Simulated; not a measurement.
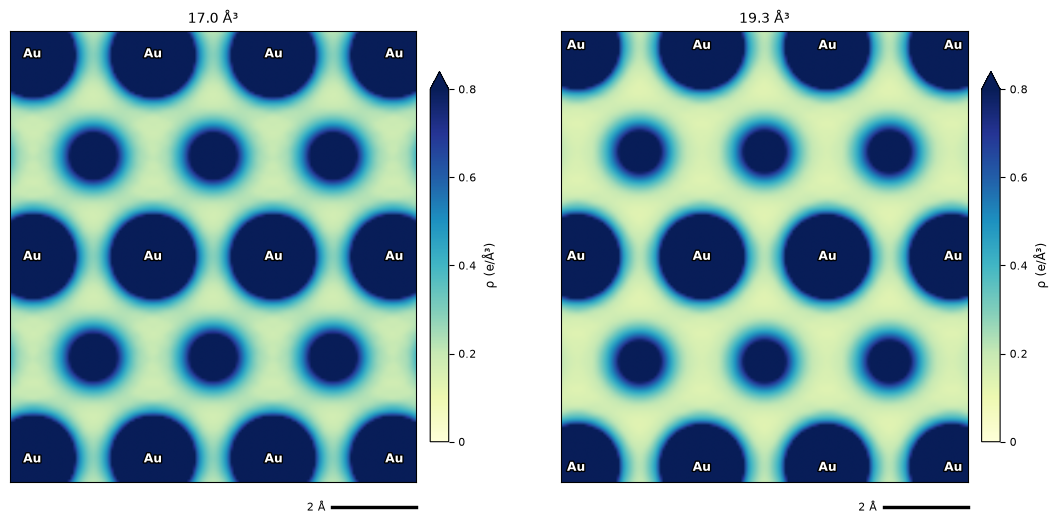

Au. The valence electron density of cells scaled evenly to different volumes (given per atom above each panel), on the (100) plane of each (indices in the axes of the cell below), at one length scale and on one colour scale.

A generated structure, not necessarily the stable one.

Level of theory: DFT, RPBE, plane waves (420 eV) with PAW, scalar-relativistic.

In a PAW calculation such maps are meaningful between the atoms, not at the nuclei.

The largest cell:

```yaml
crystal:
  lattice:
    - [2.98178, 0.00000, 0.00000]
    - [-1.49089, 2.58230, 0.00000]
    - [0.00000, 0.00000, 5.00391]
  atoms:
    - { symbol: Au, position: [0.33333, 0.66667, 0.25000] }
    - { symbol: Au, position: [0.66667, 0.33333, 0.75000] }
```

| volume (Å³/atom) | Au–Au contact in the plane (Å) | ρ at its midpoint (e/Å³) | pressure (GPa) | 
| --- | --- | --- | --- |
| 17.04 | 2.862 | 0.289 | 13.1 | 
| 18.52 | 2.943 | ? | ? | 
| 19.26 | 2.982 | 0.226 | −3.9 | 

> Estimate the missing row, and compare with the calculation.

Over the known rows ln ρ falls by 2.05 per Å of Au–Au distance (the line through the two), which gives 0.245 e/Å³ at 2.943 Å; the calculation gives 0.244 e/Å³. For the pressure, a straight line in volume between the neighbouring rows gives 1.8 GPa; the calculation gives 0.3, lower because pressure rises ever faster on compression.

Time and hardware: 3 timed runs behind this (RPBE equation of state; inputs of 2 atoms) needed 2.8 to 3.1 s of wall time each, on 2 threads of Intel Xeon Platinum 8259CL (Skylake/Cascade Lake). Launch command: `dft run input.yaml --threads 2 --pin off --max-ram 5120MiB --backend cpu --events-out ev --progress --plain --runs-dir out`. The hosts were shared, so the times are rough. The program was a development build.
